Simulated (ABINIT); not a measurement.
## Ge: single-point calculation

The run: single-point calculation of Ge (Pm-3m, 1 atom in the cell). Method and program: Kohn-Sham DFT of a periodic cell, PBEsol, PseudoDojo NC SR PBEsol v0.4 stringent, no spin polarisation (ABINIT 10.8.3).

The structure was built on a prototype by a generator; it need not be a known phase.

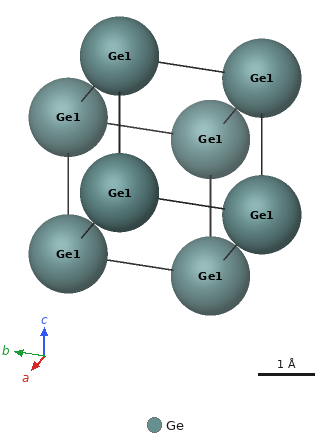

*The input geometry (spheres-only view of the cell of the calculation, seen at an oblique angle; atoms are numbered from 1 in the order of the input). An atom can appear more than once, as a periodic image.*

### Input file
```
pp_dirpath "./"
pseudos "Ge.upf"

acell 3*1.0 Angstrom
rprim
     2.7104700000     0.0000000000     0.0000000000
     0.0000000000     2.7104700000     0.0000000000
     0.0000000000     0.0000000000     2.7104700000
ntypat 1
znucl 32
natom 1
typat 1
xred
     0.0000000000     0.0000000000     0.0000000000

ecut 37.0

kptopt 1
ngkpt 10 10 10
nshiftk 1
shiftk 0.0 0.0 0.0

ixc -116133

nband 15
occopt 6
tsmear 0.05 eV

nstep 100
tolvrs 1.0e-10

iomode 3
prtwf 0
prtden 0
prteig 0
prtebands 0
enunit 2
```

Run as:
```bash
abinit run.abi > log 2>&1
```

### Output
```
.Version 10.8.3 of ABINIT
 Symmetries : space group Pm -3 m (#221); Bravais cP (primitive cubic)
================================================================================
 Values of the parameters that define the memory need of the present run
     intxc =       0    ionmov =       0      iscf =       7    lmnmax =       6
     lnmax =       6     mgfft =      30  mpssoang =       3    mqgrid =    3001
     natom =       1  nloc_mem =       1    nspden =       1   nspinor =       1
    nsppol =       1      nsym =      48    n1xccc =    2501    ntypat =       1
    occopt =       6   xclevel =       2
       mpw =        1462          nfft =       27000          nkpt =          56
================================================================================
================================================================================

--------------------------------------------------------------------------------
------------- Echo of variables that govern the present computation ------------
--------------------------------------------------------------------------------
 -outvars: echo values of preprocessed input variables --------
            acell      1.8897261259E+00  1.8897261259E+00  1.8897261259E+00 Bohr
              amu      7.26100000E+01
             ecut      3.70000000E+01 Hartree
           enunit           2
                       outvar_i_n : Printing only first  50 k-points.
              ixc     -116133
                       outvar_i_n : Printing only first  50 k-points.
         kptrlatt       10    0    0      0   10    0      0    0   10
          kptrlen      5.12204597E+01
            natom           1
            nband          15
            ngfft          30      30      30
             nkpt          56
            nstep         100
             nsym          48
           ntypat           1
                       prtocc : prtvol=0, do not print more k-points.
           occopt           6
           prtden           0
        prtebands           0
           prteig           0
            prtwf           0
            rprim      2.7104700000E+00  0.0000000000E+00  0.0000000000E+00
                       0.0000000000E+00  2.7104700000E+00  0.0000000000E+00
                       0.0000000000E+00  0.0000000000E+00  2.7104700000E+00
          spgroup         221
           tolvrs      1.00000000E-10
           tsmear      1.83746611E-03 Hartree
            typat      1
                       outvars : Printing only first  50 k-points.
            znucl       32.00000

================================================================================

 chkinp: Checking input parameters for consistency.

================================================================================
== DATASET  1 ==================================================================

--- !DatasetInfo
iteration_state: {dtset: 1, }
dimensions: {natom: 1, nkpt: 56, mband: 15, nsppol: 1, nspinor: 1, nspden: 1, mpw: 1462, }
cutoff_energies: {ecut:  37.0, pawecutdg:  -1.0, }
electrons: {nelect:   2.20000000E+01, charge:   0.00000000E+00, occopt:   6.00000000E+00, tsmear:   1.83746611E-03, }
meta: {optdriver: 0, ionmov: 0, optcell: 0, iscf: 7, paral_kgb: 0, }
...

 Real(R)+Recip(G) space primitive vectors, cartesian coordinates (Bohr,Bohr^-1):
 R(1)=  5.1220460  0.0000000  0.0000000  G(1)=  0.1952345  0.0000000  0.0000000
 R(2)=  0.0000000  5.1220460  0.0000000  G(2)=  0.0000000  0.1952345  0.0000000
 R(3)=  0.0000000  0.0000000  5.1220460  G(3)=  0.0000000  0.0000000  0.1952345
 Unit cell volume ucvol=  1.3437869E+02 bohr^3
 Angles (23,13,12)=  9.00000000E+01  9.00000000E+01  9.00000000E+01 degrees

 getcut: wavevector=  0.0000  0.0000  0.0000  ngfft=  30  30  30
         ecut(hartree)=     37.000   => boxcut(ratio)=   2.13900

--- Pseudopotential description ------------------------------------------------
- pspini: atom type   1  psp file is ./Ge.upf
12 -116133 2 -1 1560                          pspcod,pspxc,lmax,lloc,mmax
     nproj     2     2     2

   4.96317953E+02                                ecore*ucvol(ha*bohr**3)
--------------------------------------------------------------------------------

================================================================================

--- !BeginCycle
iteration_state: {dtset: 1, }
solver: {iscf: 7, nstep: 100, nline: 4, wfoptalg: 0, }
tolerances: {tolvrs: 1.00E-10, }
...

     iter   Etot(hartree)      deltaE(h)  residm     vres2
 ETOT  1  -278.40537609663    -2.784E+02 2.070E+00 3.826E+01
 ETOT  2  -279.01843229502    -6.131E-01 8.879E-03 1.286E+01
 ETOT  3  -279.02248398182    -4.052E-03 8.931E-04 1.730E-01
 ETOT  4  -279.02250058079    -1.660E-05 5.443E-04 3.514E-02
 ETOT  5  -279.02251524967    -1.467E-05 1.545E-04 2.484E-04
 ETOT  6  -279.02251535084    -1.012E-07 8.221E-05 1.811E-06
 ETOT  7  -279.02251535100    -1.563E-10 4.199E-05 1.640E-08
 ETOT  8  -279.02251535098     1.677E-11 2.195E-05 4.908E-11

 At SCF step    8       vres2   =  4.91E-11 < tolvrs=  1.00E-10 =>converged.

 Cartesian components of stress tensor (hartree/bohr^3)
  sigma(1 1)=  2.00915132E-02  sigma(3 2)=  0.00000000E+00
  sigma(2 2)=  2.00915132E-02  sigma(3 1)=  0.00000000E+00
  sigma(3 3)=  2.00915132E-02  sigma(2 1)=  0.00000000E+00

--- !ResultsGS
iteration_state: {dtset: 1, }
comment   : Summary of ground state results
lattice_vectors:
- [  5.1220460,   0.0000000,   0.0000000, ]
- [  0.0000000,   5.1220460,   0.0000000, ]
- [  0.0000000,   0.0000000,   5.1220460, ]
lattice_lengths: [   5.12205,    5.12205,    5.12205, ]
lattice_angles: [ 90.000,  90.000,  90.000, ] # degrees, (23, 13, 12)
lattice_volume:   1.3437869E+02
convergence: {deltae:  1.677E-11, res2:  4.908E-11, residm:  2.195E-05, diffor: null, }
etotal    :  -2.79022515E+02
entropy   :   0.00000000E+00
fermie    :   2.67957996E-01
cartesian_stress_tensor: # hartree/bohr^3
- [  2.00915132E-02,   0.00000000E+00,   0.00000000E+00, ]
- [  0.00000000E+00,   2.00915132E-02,   0.00000000E+00, ]
- [  0.00000000E+00,   0.00000000E+00,   2.00915132E-02, ]
pressure_GPa:  -5.9111E+02
xred      :
- [  0.0000E+00,   0.0000E+00,   0.0000E+00, Ge]
cartesian_forces: # hartree/bohr
- [ -0.00000000E+00,  -0.00000000E+00,  -0.00000000E+00, ]
force_length_stats: {min:   0.00000000E+00, max:   0.00000000E+00, mean:   0.00000000E+00, }
...

 Integrated electronic density in atomic spheres:
 ------------------------------------------------
 Atom  Sphere_radius  Integrated_density
    1        2.00000         19.48981596
================================================================================

 ----iterations are completed or convergence reached----

 Mean square residual over all n,k,spin=   28.769E-09; max=  21.949E-06
 reduced coordinates (array xred) for    1 atoms
       0.000000000000      0.000000000000      0.000000000000
 rms dE/dt=  0.0000E+00; max dE/dt=  0.0000E+00; dE/dt below (all hartree)
    1       0.000000000000      0.000000000000      0.000000000000

 cartesian coordinates (angstrom) at end:
    1      0.00000000000000     0.00000000000000     0.00000000000000

 cartesian forces (hartree/bohr) at end:
    1     -0.00000000000000    -0.00000000000000    -0.00000000000000
 frms,max,avg= 0.0000000E+00 0.0000000E+00   0.000E+00  0.000E+00  0.000E+00 h/b

 cartesian forces (eV/Angstrom) at end:
    1     -0.00000000000000    -0.00000000000000    -0.00000000000000
 frms,max,avg= 0.0000000E+00 0.0000000E+00   0.000E+00  0.000E+00  0.000E+00 e/A
 length scales=  1.889726125908  1.889726125908  1.889726125908 bohr
              =  1.000000000000  1.000000000000  1.000000000000 angstroms
 Fermi (or HOMO) energy (hartree) =   0.26796   Average Vxc (hartree)=  -0.41029
 Eigenvalues (hartree) for nkpt=  56  k points:
 kpt#   1, nband= 15, wtk=  0.00100, kpt=  0.0000  0.0000  0.0000 (reduced coord)
  -5.83719   -3.86678   -3.86678   -3.86678   -0.64545   -0.64545   -0.63857   -0.63857
  -0.63857   -0.20292    0.50866    0.50866    0.50866    0.64380    0.64380
      occupation numbers for kpt#   1
   2.00000    2.00000    2.00000    2.00000    2.00000    2.00000    2.00000    2.00000
   2.00000    2.00000    0.00000    0.00000    0.00000    0.00000    0.00000
 prteigrs : prtvol=0 or 1, do not print more k-points.

 Fermi (or HOMO) energy (eV) =   7.29151   Average Vxc (eV)= -11.16443
 Eigenvalues (   eV  ) for nkpt=  56  k points:
 kpt#   1, nband= 15, wtk=  0.00100, kpt=  0.0000  0.0000  0.0000 (reduced coord)
-158.83816 -105.22050 -105.22050 -105.22050  -17.56362  -17.56362  -17.37648  -17.37648
 -17.37648   -5.52185   13.84124   13.84124   13.84124   17.51871   17.51871
 prteigrs : prtvol=0 or 1, do not print more k-points.

--- !EnergyTerms
iteration_state     : {dtset: 1, }
comment             : Components of total free energy in Hartree
kinetic             :  1.32021021128773E+02
hartree             :  1.11217063161678E+02
xc                  : -2.71119844504723E+01
Ewald energy        : -1.34053070535135E+02
psp_core            :  3.69342741389517E+00
local_psp           : -2.94540368884241E+02
non_local_psp       : -7.02486026748197E+01
internal            : -2.79022514840321E+02
'-kT*entropy'       : -5.10659600741029E-07
total_energy        : -2.79022515350981E+02
total_energy_eV     : -7.59258943654071E+03
band_energy         : -4.10257046526324E+01
...

 Cartesian components of stress tensor (hartree/bohr^3)
  sigma(1 1)=  2.00915132E-02  sigma(3 2)=  0.00000000E+00
  sigma(2 2)=  2.00915132E-02  sigma(3 1)=  0.00000000E+00
  sigma(3 3)=  2.00915132E-02  sigma(2 1)=  0.00000000E+00

-Cartesian components of stress tensor (GPa)         [Pressure= -5.9111E+02 GPa]
- sigma(1 1)=  5.91112726E+02  sigma(3 2)=  0.00000000E+00
- sigma(2 2)=  5.91112726E+02  sigma(3 1)=  0.00000000E+00
- sigma(3 3)=  5.91112726E+02  sigma(2 1)=  0.00000000E+00

== END DATASET(S) ==============================================================
================================================================================

 -outvars: echo values of variables after computation  --------
            acell      1.8897261259E+00  1.8897261259E+00  1.8897261259E+00 Bohr
           etotal     -2.7902251535E+02
            fcart     -0.0000000000E+00 -0.0000000000E+00 -0.0000000000E+00
            rprim      2.7104700000E+00  0.0000000000E+00  0.0000000000E+00
                       0.0000000000E+00  2.7104700000E+00  0.0000000000E+00
                       0.0000000000E+00  0.0000000000E+00  2.7104700000E+00
           strten      2.0091513192E-02  2.0091513192E-02  2.0091513192E-02
                       0.0000000000E+00  0.0000000000E+00  0.0000000000E+00
 Calculation completed.
```

### Summary

| quantity | value |
| --- | --- |
| outcome | converged |
| space group (tolerance 0.01 Å) | Pm-3m (221) |
| electrons treated | 22 |
| free energy | −7592.5894 eV |
| Fermi energy | 7.292 eV |
| gap on the k-point mesh | none (metallic) |
| pressure | −591.11 GPa |
| largest force (length of the vector) | under 0.001 eV/Å |
| hardware | 1 thread of Intel Xeon @ 2.90GHz (Ice Lake), 16 GiB of memory available, shared host |
| wall time | 26 s |
| peak memory | 0.08 GiB |

### Notes

The settings depart from the standard set-up of this series, which can bear on the numbers. Points of doubt noted for this run: absurd pressure; cutoff too low for stress.
